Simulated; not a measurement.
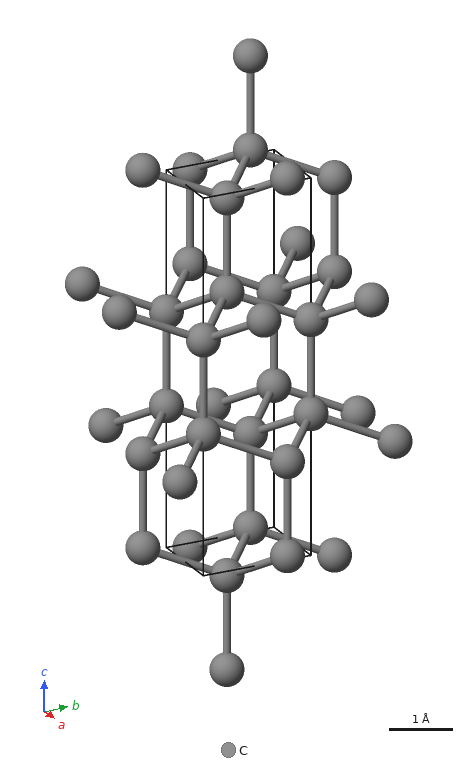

This ball-and-stick model is shown slightly off an axis. The lines enclose the conventional unit cell; boundary atoms appear with their images. Every bond is drawn to its end, so some atoms lie outside the box.

C, space group R-3m (No. 166), a = 2.417 Å, b = 2.417 Å, c = 6.192 Å, α = 90.00°, β = 90.00°, γ = 120.00°. The model was built from a structure type filled with this element by a generator (whether the element takes this form wasn't checked). The cell was then strained or its atoms displaced on purpose. The program was used for an electronic-structure calculation on it.

This one geometry was computed with an electronic-structure code (DFT, plane waves, PAW) at three levels of theory: r2SCAN, PBE and HSE06. It was relaxed with r2SCAN and then strained.

Which level gives the highest pressure at this volume, and what does that say about its equilibrium volume?

Highest: PBE (45.2 GPa), which points to the largest equilibrium volume. Lowest, with the smallest volume: HSE06 (35.3 GPa). Levels within 0.5 GPa of each other can't be told apart.

How does the band gap change with the level of theory?

PBE: a gap of 4.12 eV, indirect; r2SCAN: a gap of 4.34 eV, indirect; HSE06: a gap of 5.29 eV, indirect.

Collect the results in a table.

| level | cutoff (eV) | k-mesh of the run's cell | gap (eV) | pressure (GPa) |
| --- | --- | --- | --- | --- |
| r2SCAN | 500 | 12×12×12 | 4.34 | 41.3 |
| PBE | 420 | 12×12×12 | 4.12 | 45.2 |
| HSE06 | 420 | 8×8×8 | 5.29 | 35.3 |

Gaps are taken on the k-mesh, the band path or extra points of each run.

Wall times with 2 atoms in the input: PBE single point, 0.73 s on 2 threads; r2SCAN single point, 1.4 s on 2 threads; HSE06 single point, 20 s on one NVIDIA H100 GPU, with 2 threads. They ran on 2 threads of AMD EPYC 7R13 (Zen 3), plus one NVIDIA H100 GPU for one of the runs. Each time covers all that its run computed. The hosts were shared with other jobs. The program was a development build.
